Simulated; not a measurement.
# Geometry relaxation, with input and output: Zr3S2 (part 2 of 2)

The same run, continued: Zr3S2 (C2/m, 5 atoms in the cell); DFT PBE, scalar-relativistic, plane waves, PAW, no spin polarisation; cutoff 420 eV, 12×12×6 k-mesh, Gaussian smearing of 0.1 eV. The structure was made by a generator, so it may or may not be a known phase.

Geometry of the input (Å; fractional positions):
```
4.8291  -1.6468  0.0000
4.8291  1.6468  0.0000
-3.1372  0.0000  5.9710
Zr 0.3228  0.3228  0.8100
Zr 0.6772  0.6772  0.1900
Zr 0.5000  0.5000  0.5000
S  0.0475  0.0475  0.8243
S  0.9525  0.9525  0.1757
```

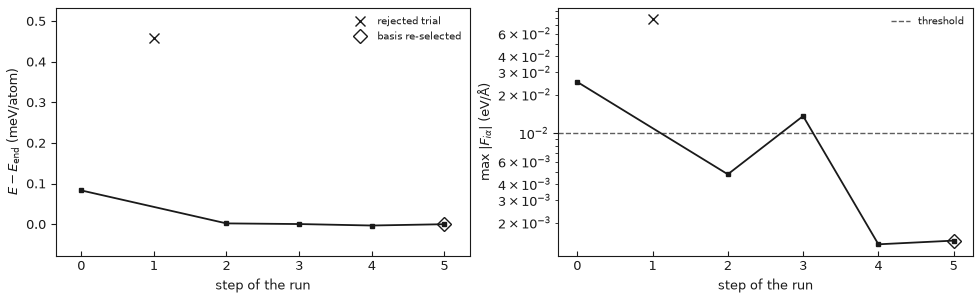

Fig. 1: Progress of the relaxation, step by step (the first geometry is step 0 here and step 1 in the log). No atom moves by more than 0.005 Å relative to the cell. Cell: a 9.658 → 9.659 Å (0.0 %), b stays at 3.294 Å, c 6.745 → 6.730 Å (−0.2 %). Volume −0.1 %. Among the contacts that change: Zr1–Zr2 3.182 → 3.190 Å. The space group stays C2/m (No. 12). The energy falls by 0.1 meV per atom in 4 geometry steps. The largest force component goes from 0.025 to 0.0015 eV/Å. The pressure goes from −0.10 to 0.01 GPa. The line search rejected the trial step at point 1 (counted from 0) and went back. A last SCF at the same geometry on a re-selected plane-wave basis shifts the energy by +0.0 meV per atom. (Atoms are counted from 1 in the order of the input.)

```
basis re-selected at this cell: Δ(F+E_penalty+E_count) = +1.555e-5 eV, ΔP = -0.000 GPa vs the last step (what re-selecting the basis moved, of the pressure what is left beyond the Pulay correction that the steps carried, after the strain that the cell walked since its last selection, with what the two solves' SCF thresholds leave and, on support functions, any second-order correction that the steps lacked; it is no measure of the basis error at this ecutwfc). The dense FFT grid was sized anew with the basis: this SCF ran on 36×36×45 points, the steps before it on 36×36×48, so part of this shift can come from that change (see relax.cell in the input reference). This SCF's stress stands 1.68e-2 GPa from its target on what of the cell is left free (relax.cell.stress_tol is 5.00e-2 GPa) and its largest allowed force component is 1.45e-3 eV/Å (relax.f_tol is 1.00e-2 eV/Å): within both
SCF converged after 5 iterations
Free energy (F): -14360.975360 eV
Harris-Foulkes:  -14360.975360 eV  (|F-HF|=0.00e0)
Internal energy: -14360.957788 eV  (E = F + TS)
E sigma→0 (E₀):  -14360.966574 eV
Entropy (-TS):   -0.017573 eV (-3.515 meV/atom)
Fermi energy:    14.117630 eV
--- Per-component energies (eV) ---
  E_band       = -237.298723
  E_kinetic    = 1221.916058
  E_local      = -2055.246645  (includes V_loc(G=0)·N_el)
  E_nonlocal   = 296.020899
  E_hartree    = 652.502869
  E_xc         = -683.586463
  E_vxc        = -753.904640  (∫ρ·V_xc dr)
  E_paw        = -10062.886350  (= ΣΔE_a)
  E_vpaw       = -251.090213  (= ΣTr[D̂ρ^β])
  E_aug_tail   = 0.000076  (compensation charges beyond the density's cutoff)
  E_ewald      = -3729.678231
  E_smearing   = -0.017573  (= −TS)
  E_closure    = -0.000000  (closes the sum)
  Σ components = -14360.975360   (vs F -14360.975360, Δ=0.00e0)
--- Forces (eV/Å), atoms counted from 1 ---
  atom   1  Zr     0.00030470    -0.00000000     0.00145106
  atom   2  Zr    -0.00030470     0.00000000    -0.00145106
  atom   3  Zr    -0.00000000    -0.00000000     0.00000000
  atom   4  S     -0.00070806    -0.00000000     0.00091358
  atom   5  S      0.00070806     0.00000000    -0.00091358
  max |Σ_I F_I| component: 2.17e-19 eV/Å
--- Stress (GPa, compression-positive) ---
        0.016666       0.000000      -0.001269
        0.000000       0.004336       0.000000
       -0.001269       0.000000      -0.001430
  P = ⅓ Tr σ = 0.0065 GPa (0.065 kbar)
--- Band table (eV; the first three rows and the last of 242) ---
  k-point 0: bands = ["-35.1385", "-35.0985", "-34.8050", "-13.3930", "-13.3036", "-13.2704", "-13.2095", "-12.9565", "-12.9412", "-12.9157", "-12.8079", "-12.6204", "-1.2971", "0.0122", "7.1999", "8.6863", "8.9563", "10.0669", "10.4398", "10.9023", "11.3830", "12.0209", "13.0403", "13.1417", "13.8608", "15.2786", "15.7914", "16.3563", "16.4614"]
  k-point 1: bands = ["-35.1371", "-35.1000", "-34.8050", "-13.4157", "-13.2879", "-13.2666", "-13.1847", "-12.9718", "-12.9406", "-12.9174", "-12.8068", "-12.6281", "-1.2286", "-0.0758", "7.3446", "8.5702", "8.9841", "9.9804", "10.4744", "10.5562", "11.6873", "12.2946", "12.7514", "13.1005", "14.0282", "15.3896", "15.8517", "15.8690", "16.4569"]
  k-point 2: bands = ["-35.1338", "-35.1034", "-34.8050", "-13.4467", "-13.2700", "-13.2547", "-13.1291", "-13.0128", "-12.9390", "-12.9211", "-12.8046", "-12.6441", "-1.0504", "-0.2915", "7.6994", "8.3261", "9.0817", "9.8669", "9.8966", "10.7371", "12.0854", "12.2310", "12.7370", "13.1874", "14.0054", "15.1551", "15.9386", "16.0767", "16.4520"]
  k-point 241: bands = ["-35.1276", "-35.1045", "-34.8097", "-13.5506", "-13.3468", "-13.2720", "-13.0386", "-12.9475", "-12.9392", "-12.9293", "-12.7793", "-12.6609", "-0.4753", "-0.2777", "7.1656", "7.4337", "8.7870", "9.4891", "10.1203", "11.3377", "12.3838", "12.5435", "13.1571", "13.5282", "14.3544", "14.5736", "15.3383", "15.6612", "15.8134"]
--- Relaxed structure (5 steps of the walk, 4 accepted, 1 SCFs on fresh bases) ---
  F+E_penalty+E_count = -14360.97536026 eV   max|allowed force component| = 1.451e-3 eV/Å   (the final SCF, on the basis selected at the relaxed cell)
  cell:  # Å, volume = 94.8606 Å³
    - [4.8295794656422, -1.6468211732352829, 0.007045643137346693]
    - [4.8295794656422, 1.6468211732352829, 0.007045643137346693]
    - [-3.128769453141213, 0.0, 5.958919664578788]
  atoms:
    - { symbol: Zr, position: [0.3224256059469716, 0.3224256059469716, 0.8098741964852121] }
    - { symbol: Zr, position: [0.6775743940530282, 0.6775743940530282, 0.1901258035147879] }
    - { symbol: Zr, position: [0.5, 0.5, 0.5000000000000001] }
    - { symbol: S, position: [0.047314641699735954, 0.047314641699735954, 0.824555242583565] }
    - { symbol: S, position: [0.952685358300264, 0.952685358300264, 0.17544475741643514] }
```

**Trajectory as extended XYZ (Å, eV, eV/Å), 6 frames, from step=1 to step=6**
```
5
Lattice="4.8291 -1.6468 0.0000 4.8291 1.6468 0.0000 -3.1372 0.0000 5.9710" Properties=species:S:1:pos:R:3:forces:R:3 step=1 energy=-14360.97494 pressure_GPa=-0.10
Zr    0.5766    0.0000    4.8366   -0.0215   0.0000  -0.0160
Zr    5.9445    0.0000    1.1343    0.0215   0.0000   0.0160
Zr    3.2605    0.0000    2.9855    0.0000   0.0000   0.0000
S    -2.1272    0.0000    4.9221   -0.0184   0.0000   0.0252
S     8.6483    0.0000    1.0489    0.0184   0.0000  -0.0252
5
Lattice="4.8286 -1.6444 0.0137 4.8286 1.6444 0.0137 -3.1199 0.0000 5.9489" Properties=species:S:1:pos:R:3:forces:R:3 step=2 energy=-14360.97306 pressure_GPa=0.22 accepted=F
Zr    0.5793    0.0000    4.8170    0.0659   0.0000   0.0785
Zr    5.9580    0.0000    1.1594   -0.0659   0.0000  -0.0785
Zr    3.2687    0.0000    2.9882    0.0000   0.0000   0.0000
S    -2.1220    0.0000    4.9111    0.0548   0.0000  -0.0567
S     8.6593    0.0000    1.0653   -0.0548   0.0000   0.0567
5
Lattice="4.8297 -1.6465 0.0066 4.8297 1.6465 0.0066 -3.1293 0.0000 5.9625" Properties=species:S:1:pos:R:3:forces:R:3 step=3 energy=-14360.97535 pressure_GPa=-0.04
Zr    0.5808    0.0000    4.8322   -0.0030   0.0000   0.0048
Zr    5.9492    0.0000    1.1435    0.0030   0.0000  -0.0048
Zr    3.2650    0.0000    2.9879    0.0000   0.0000   0.0000
S    -2.1230    0.0000    4.9176    0.0040   0.0000  -0.0026
S     8.6530    0.0000    1.0582   -0.0040   0.0000   0.0026
5
Lattice="4.8299 -1.6465 0.0078 4.8299 1.6465 0.0078 -3.1281 0.0000 5.9582" Properties=species:S:1:pos:R:3:forces:R:3 step=4 energy=-14360.97536 pressure_GPa=0.03
Zr    0.5813    0.0000    4.8304   -0.0007   0.0000   0.0037
Zr    5.9504    0.0000    1.1434    0.0007   0.0000  -0.0037
Zr    3.2659    0.0000    2.9869    0.0000   0.0000   0.0000
S    -2.1222    0.0000    4.9126   -0.0041   0.0000   0.0136
S     8.6539    0.0000    1.0611    0.0041   0.0000  -0.0136
5
Lattice="4.8296 -1.6468 0.0070 4.8296 1.6468 0.0070 -3.1288 0.0000 5.9589" Properties=species:S:1:pos:R:3:forces:R:3 step=5 energy=-14360.97538 pressure_GPa=0.01
Zr    0.5805    0.0000    4.8305    0.0003   0.0000   0.0014
Zr    5.9499    0.0000    1.1425   -0.0003   0.0000  -0.0014
Zr    3.2652    0.0000    2.9865    0.0000   0.0000   0.0000
S    -2.1228    0.0000    4.9141   -0.0007   0.0000   0.0009
S     8.6532    0.0000    1.0589    0.0007   0.0000  -0.0009
5
Lattice="4.8296 -1.6468 0.0070 4.8296 1.6468 0.0070 -3.1288 0.0000 5.9589" Properties=species:S:1:pos:R:3:forces:R:3 step=6 energy=-14360.97536 pressure_GPa=0.01
Zr    0.5805    0.0000    4.8305    0.0003   0.0000   0.0015
Zr    5.9499    0.0000    1.1425   -0.0003   0.0000  -0.0015
Zr    3.2652    0.0000    2.9865    0.0000   0.0000   0.0000
S    -2.1228    0.0000    4.9141   -0.0007   0.0000   0.0009
S     8.6532    0.0000    1.0589    0.0007   0.0000  -0.0009
```

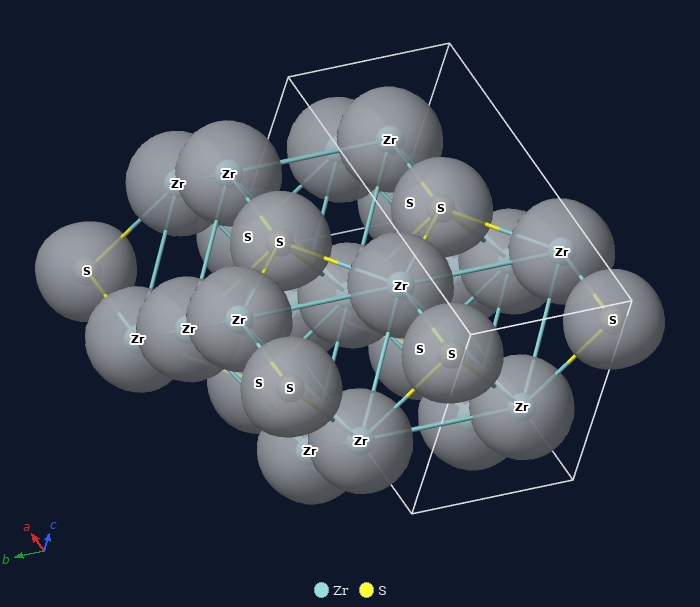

Fig. 2: Isosurface of the valence electron density at 0.6 e/Å³ (grey), seen at an oblique angle. Sticks mark near contacts. The outline is the cell set on symmetry axes. At this value the density breaks into separate islands; it holds about 65 % of the electrons treated as valence (semicore included). It is pinched off along the Zr–S (2.60 Å), Zr–Zr (3.19 Å), Zr–S (2.69 Å) and Zr–S (2.73 Å) contacts. On the grid the lowest density along these lines, outside the cores, is 0.34 e/Å³ (Zr–S, 2.60 Å), 0.2 e/Å³ (Zr–Zr, 3.19 Å), 0.3 e/Å³ (Zr–S, 2.69 Å) and 0.27 e/Å³ (Zr–S, 2.73 Å). In a PAW calculation such maps are meaningful between the atoms, not at the nuclei.

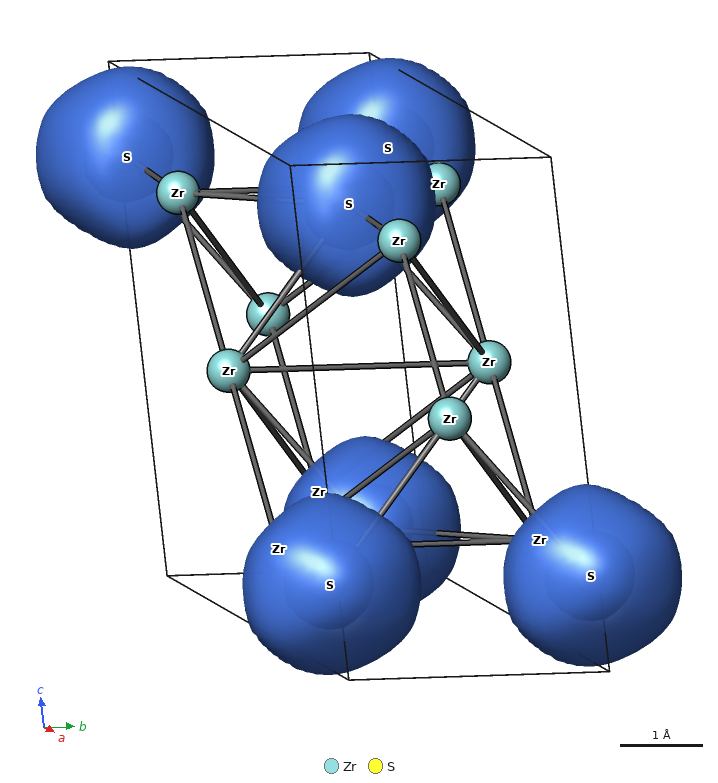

Fig. 3: Isosurface of the ELF at 0.7 (blue), seen slightly off an axis. Only the valence region is drawn (cores and ρ < 0.01 e/Å³ removed). Sticks mark near contacts. The outline is the cell set on symmetry axes. Values along some short contacts: Zr–S (2.60 Å): the ELF is about 0.25 at the midpoint (no shared pair; the contact is polar). Zr–Zr (3.19 Å): the ELF is about 0.35 at the midpoint (no localised pair between them).

The PBE cell relaxation behind this (5 atoms in its input) took 3.5 min of wall time on one thread of Intel Xeon at 2.7 GHz, with a peak memory of 0.81 GiB. Launch command: `dft run input.yaml --threads 1 --pin off --max-ram 2560MiB --backend cpu --events-out ev --progress --plain --runs-dir out`. The host was shared with other jobs. The program was a development build.
